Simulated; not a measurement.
**Single-point calculation of SiC3**

SiC3 (R3m, 4 atoms in the cell), set up with DFT, PBEsol, plane waves, PAW.

The structure was built on a prototype by a generator. The geometry comes from this level: r2SCAN. It belongs to a series of runs on one base structure; here: magnetization.initial_magnetization = 0.5.

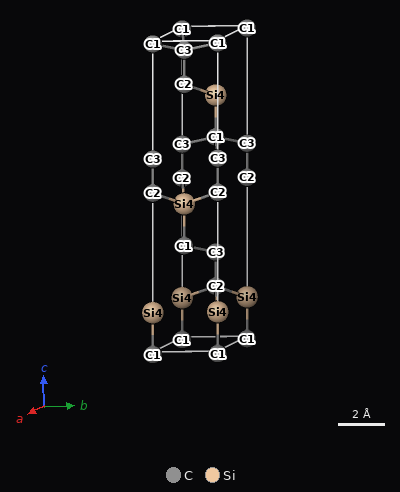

*The input geometry (ball-and-stick view of the cell 3 times as large as that of the calculation, set on its symmetry axes, seen slightly off an axis; atoms are numbered from 1 in the order of the input).*

Near neighbours in the crystal (not all of them lie inside the picture): C has 3 C at 1.72 Å and 1 Si at 1.89 Å; C has 1 C at 1.54 Å and 3 Si at 1.79 Å; C has 4 C at 1.54 to 1.72 Å; Si has 4 C at 1.79 to 1.89 Å.

**The input**
```yaml
crystal:
  lattice:
    - [1.4154339595, 0.8172011775, 4.6700734293]
    - [-1.4154339595, 0.8172011775, 4.6700734293]
    - [0.0, -1.6344023551, 4.6700734293]
  atoms:
    - { symbol: C, position: [1.0082378924, 0.0082378924, 0.0082378924] }
    - { symbol: C, position: [0.4889604674, 0.4889604674, 0.4889604674] }
    - { symbol: C, position: [0.3791724033, 0.3791724033, 0.3791724033] }
    - { symbol: Si, position: [0.8736292368, 0.8736292368, 0.8736292368] }
kpoints:
  mp_grid: { grid: [8, 8, 8] }
hamiltonian:
  xc: pbesol
scf:
  occupations: { method: fixed }
  n_extra_bands: 5
  max_iter: 94
output:
  forces: true
  stress: true
  eigenvalues: true
magnetization:
  spin_polarized: true
  initial_magnetization: 0.5
```

Hardware: 4 CPU threads, shared host.

Run as:
```bash
dft run input.yaml --threads 4 --pin off --max-ram 3686MiB --backend cpu --events-out ev --progress --plain --runs-dir out
```

**The program's output**
```
Error: inconsistent input (scf.occupations.method, magnetization): a σ = 0 step fill (method: fixed, or a smearing width below the step floor) with no hard lock on the total moment puts the same N_el/2 bands in each spin channel, which gives a total moment of zero, but the starting moments sum to +0.5000 μB; make the starting moments (crystal.atoms[].spin / magnetization.per_species / magnetization.initial_magnetization) sum to zero, or set magnetization.spin_locking.lock_magnetization: hard with an even integer magnetization.initial_magnetization, or use a smearing method with a finite width, such as fermi_dirac
```

**Outcome**

| quantity | value |
| --- | --- |
| outcome | refused by the program |
| space group (tolerance 0.01 Å) | R3m (160) |

**What went wrong**

Settings noted for this run: magnetization.initial_magnetization = 0.5. The program refused the input: “inconsistent input (scf.occupations.method, magnetization): a σ = 0 step fill (method: fixed, or a smearing width below the step floor) with no hard lock on the total moment puts the same N_el/2 bands in each spin channel, which gives a total moment of zero, but the starting moments sum to +0.5000 μB …”

Timing: the run behind this (4 atoms in its input) lasted 0.1 s of wall time on 4 threads (processor not recorded). The program was a development build.
